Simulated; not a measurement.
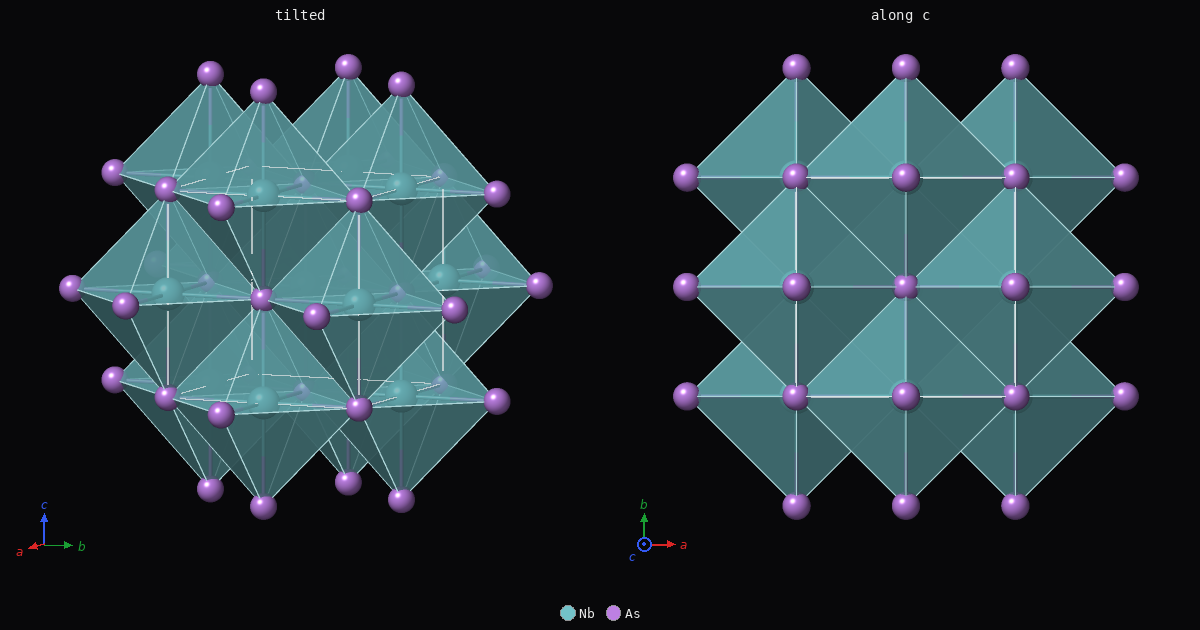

Drawn in the polyhedral manner and seen slightly off an axis and along the c axis. The conventional unit cell is outlined; an atom on or near a face, edge or corner is repeated at each equivalent position. A few atoms beyond the faces are included.

NbAs, rock salt (NaCl type), space group Fm-3m (No. 225), a = 5.276 Å, b = 5.276 Å, c = 5.276 Å, α = 90.00°, β = 90.00°, γ = 90.00°. Its origin is a structure type filled with these elements by a generator (whether the compound takes this form wasn't checked). Earlier steps of the study, as a rule a relaxation of our own, may have changed the cell and positions, so they can lie some per cent off the listed ones. The program was used for an electronic-structure calculation on it.

This one geometry was computed with an electronic-structure code (DFT, plane waves, PAW) at five levels of theory: r2SCAN, PBEsol, PBE, LDA and PBE with spin-orbit coupling.

Which level gives the highest pressure at this volume, and what does that say about its equilibrium volume?

Highest: PBE (-0.1 GPa) and PBE with spin-orbit coupling (-0.1 GPa), which points to the largest equilibrium volume. Lowest, with the smallest volume: LDA (-8.2 GPa). Levels within 0.5 GPa of each other can't be told apart.

How does the band gap change with the level of theory?

All levels give a metal.

Collect the results in a table.

| level | cutoff (eV) | k-mesh of the run's cell | gap (eV) | pressure (GPa) |
| --- | --- | --- | --- | --- |
| r2SCAN | 500 | 12×12×12 | metal | -1.4 |
| PBEsol | 420 | 12×12×12 | metal | -5.3 |
| PBE | 420 | 12×12×12 | metal | -0.1 |
| LDA | 420 | 12×12×12 | metal | -8.2 |
| PBE with spin-orbit coupling | 420 | 12×12×12 | metal | -0.1 |

Gaps are taken on the k-mesh, the band path or extra points of each run.

Wall time of the runs with 2 atoms in the input: LDA single point, 2 s; PBEsol single point, 2.2 s; r2SCAN single point, 4.6 s; PBE single point, 11 s; PBE single point with spin-orbit coupling, 14 s. They ran on 2 threads of Arm Neoverse V2. Launch command: `dft run input.yaml --threads 2 --pin off --max-ram 2662MiB --backend cpu --events-out ev --progress --plain --runs-dir out`. This isn't a like-for-like benchmark. The hosts were shared, and the program was a development build.
